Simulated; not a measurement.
SiGe

The calculation's input:

```
crystal:
  lattice:
    - [3.6862437509, 0.0, 0.0]
    - [-1.8431218755, 3.1923807328, 0.0]
    - [0.0, 0.0, 6.1306785931]
  atoms:
    - { symbol: Ge, position: [0.0, 0.0, 0.0] }
    - { symbol: Ge, position: [0.0, 0.0, 0.5] }
    - { symbol: Si, position: [0.3333333333, 0.6666666667, 0.25] }
    - { symbol: Si, position: [0.6666666667, 0.3333333333, 0.75] }
kpoints:
  mp_grid: { grid: [6, 6, 4] }
hamiltonian:
  xc: pbe
scf:
  occupations: { method: fermi_dirac, width: 0.02 }
  n_extra_bands: 5
output:
  forces: true
  stress: true
  eigenvalues: true
  write_density: true
  write_potential: true
  elf: true
  volumetric_format: npy
```

Launched as:

```sh
dft run input.yaml --threads 4 --pin off --max-ram 3686MiB --backend cpu --events-out ev --progress --plain --runs-dir out
```

Below, planes, directions and counts refer to the conventional cell (a = 3.69 Å, b = 3.69 Å, c = 6.13 Å, α = 90.00°, β = 90.00°, γ = 120.00°).

Space group P6₃/mmc; started from the NiAs prototype, which need not be the ambient phase.

Level of theory: DFT, PBE, plane waves, PAW.

In a PAW calculation such maps are meaningful between the atoms, not at the nuclei.

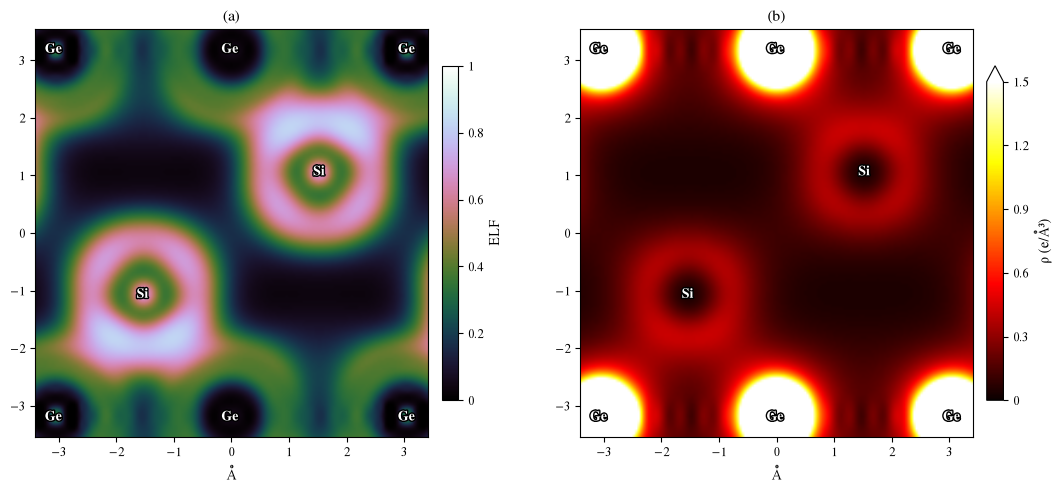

Figure 1. (a) ELF; (b) valence charge density (pseudo) on the (110) plane of the conventional cell.

Q: What do the fields say about this system?

A:
- The plane passes through Ge and Si nuclei.
- Si–Ge (2.62 Å): ρ at the midpoint is about 0.35 e/Å³; the ELF peaks at about 0.85 in the valence shell of Si, 1.0 Å from its nucleus, and is about 0.70 at the midpoint.
- Between the atoms the lowest density in this plane is 0.04 e/Å³.

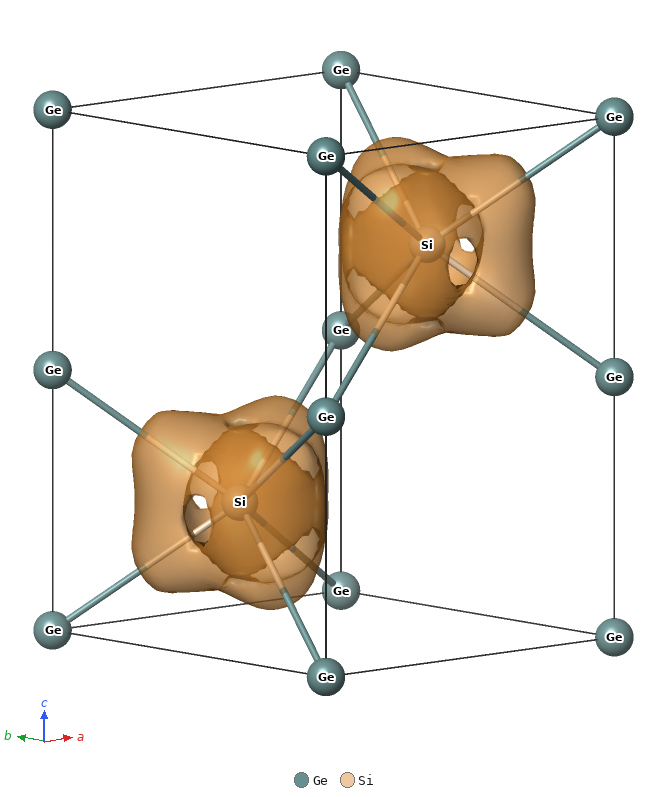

Figure 2. Isosurface of the electron localisation function at 0.65 (orange), seen at an oblique angle. Only the valence region is drawn (cores and ρ < 0.01 e/Å³ removed). Sticks mark near contacts.

Q: What do the ELF domains correspond to?

A: The ELF exceeds this value in two regions on Si in which the atom's valence shell and bonds are merged, counted in one cell of 4 atoms. Regions shared between cells count once.

Cost: the PBE single point behind this (4 atoms in its input) took 0.7 s on 4 threads (processor not recorded). The program was a development build.
